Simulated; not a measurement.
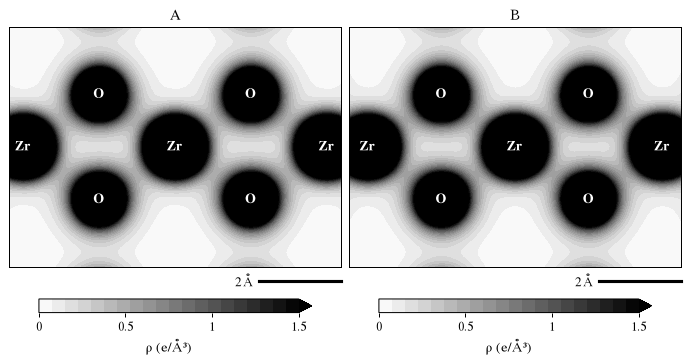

ZrO$_{2}$. The valence pseudo-density of two cells that differ in size and shape, on the (011̄) plane of each (indices in the axes of the calculation cell), at one length scale and on one colour scale: A has 11.4 Å³ an atom and B 10.8.

Computed with an electronic-structure code, DFT, r2SCAN with spin-orbit coupling, plane waves, PAW.

Core electrons are frozen (PAW), and the valence fields are smoothed inside the atomic spheres.

**What changes from the larger cell to the smaller?**

From the larger cell to the smaller, the shortest Zr–O contact goes from 2.23 to 2.19 Å, and the density at its midpoint from 0.49 to 0.54 e/Å³; the pressure goes from −9 to 5 GPa; the Kohn–Sham gap goes from 3.4 eV to 3.7 eV.

Cost: of two timed runs behind this (inputs of 3 atoms), the shorter took 5.3 s of wall time and the longer 13 s, on one NVIDIA H100 GPU, with 2 threads of AMD EPYC 7R13 (Zen 3). The hosts were shared with other jobs. The program was a development build.
